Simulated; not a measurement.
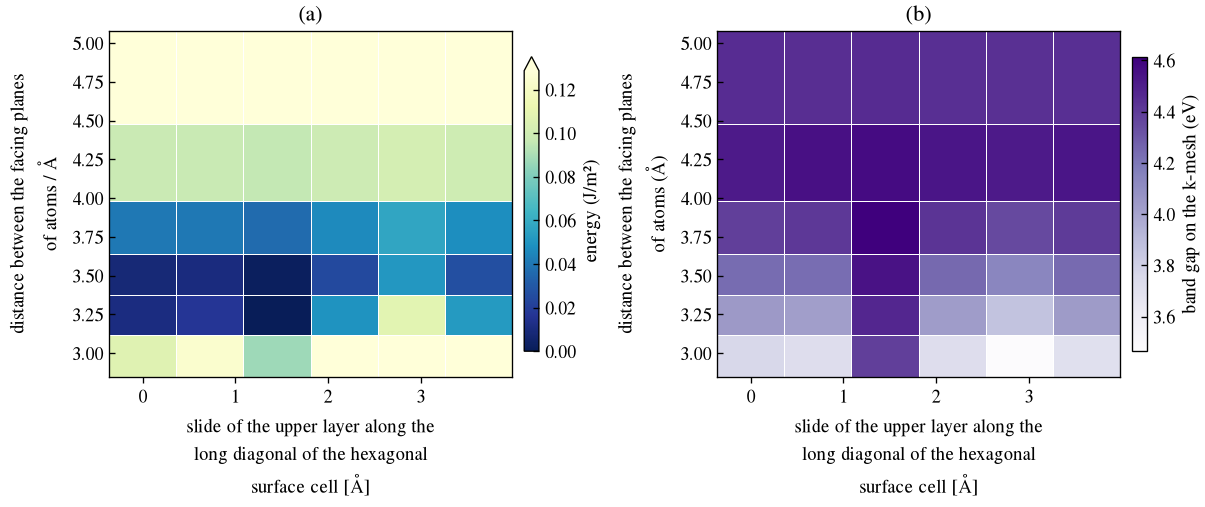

A bilayer of two BN sheets of the honeycomb type, the upper one turned by 180 degrees about the normal (4 atoms in the cell). The upper layer of a bilayer is slid along a line and lifted, both layers rigid. The first coordinate is: slide of the upper layer along the long diagonal of the hexagonal surface cell, from B3 above B1; the second: distance between the facing planes of atoms. Grid: 6 × 6 points. Points are written as (first, second). All energies are given in J/m² relative to the lowest grid point. Level of theory: DFT PBE+D3(BJ), scalar-relativistic, plane waves, PAW. Settings: cutoff 420 eV, k-mesh 12×12×1, gaussian smearing 0.05 eV, no spin polarisation.

Panel (a) is the energy; panel (b) is the computed band gap on the k-mesh, in eV.

Drawn: one coloured cell a grid point, one colour for all values above the top of the scale.

Q: How does the band gap on the k-mesh vary over the map, and what is it at the lowest grid point?

A: It runs from 3.46 eV at (2.90 Å, 2.98 Å) to 4.61 eV at (1.45 Å, 3.78 Å). At the lowest grid point, (1.45 Å, 3.25 Å), it is 4.48 eV.

PAW datasets: the set soft_1.

The run behind this (4 atoms in its input) took 3.7 min of wall time on one thread of Arm Neoverse V1. The command was `dft run input.yaml --threads 1 --pin off --max-ram 3072MiB --backend cpu --events-out ev --progress --plain --runs-dir out`. The host was shared, so the time is rough. The program was a development build.
